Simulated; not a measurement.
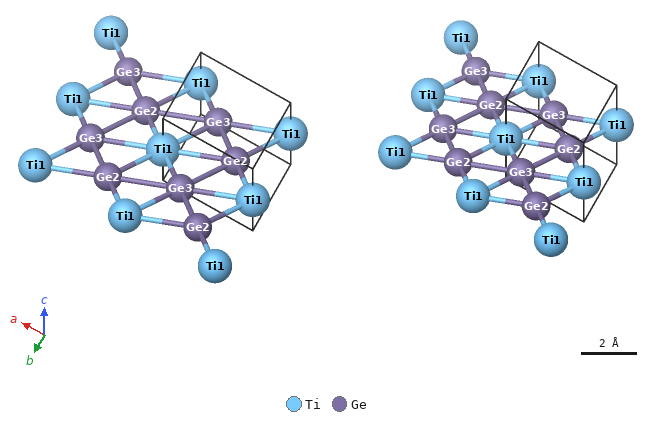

Two geometries of a crystal of TiGe$_{2}$ (a generated structure, set up in P6/mmm) (coarse preliminary run), drawn at one scale. One is the start of a relaxation, the other its converged end. Style: ball-and-stick. Shown: the cell of the calculation, repeated 2 × 2 × 1 with one cell outlined, from a free direction.

Level of theory: DFT PBE, scalar-relativistic, plane waves, PAW. Settings: plane-wave cutoff 420 eV; k-point mesh 6 × 6 × 6; occupations gaussian; smearing width 0.1 eV; no spin polarisation; cell and atoms relaxed; force threshold 0.04 eV/Å; at most 70 steps.

**Which of the two is the end point?**

The left one is the relaxed one. The energy falls by 876 meV per atom in 9 accepted moves (11 points after the start). All forces vanish by symmetry, so only the cell relaxes. Pressure: 31.48 GPa at the start and −0.12 GPa at the end. At 2 points the geometry stayed and the basis and grid were re-selected for the new cell (energy shift of 11.3 meV per atom at most each time). The atoms keep their places relative to the cell (all moves are under 0.005 Å). Cell: a = b 4.200 → 4.846 Å (+15.4 %), c 3.446 → 2.688 Å (−22.0 %). Volume +3.8 %. Among the contacts that change: Ge2–Ge2 3.446 → 2.688 Å, Ti1–Ti1 3.446 → 2.688 Å, Ti1–Ge2 2.425 → 2.798 Å, Ge2–Ge3 2.425 → 2.798 Å. The space group stays P6/mmm (No. 191).

Time and hardware: the PBE cell relaxation behind this (3 atoms in its input) took 28 s of wall time on one thread of Arm Neoverse V1, with a peak memory of 0.35 GiB. The command was `dft run input.yaml --threads 1 --pin off --max-ram 2048MiB --backend cpu --events-out ev --progress --plain --runs-dir out`. The host was shared, and the program was a development build.
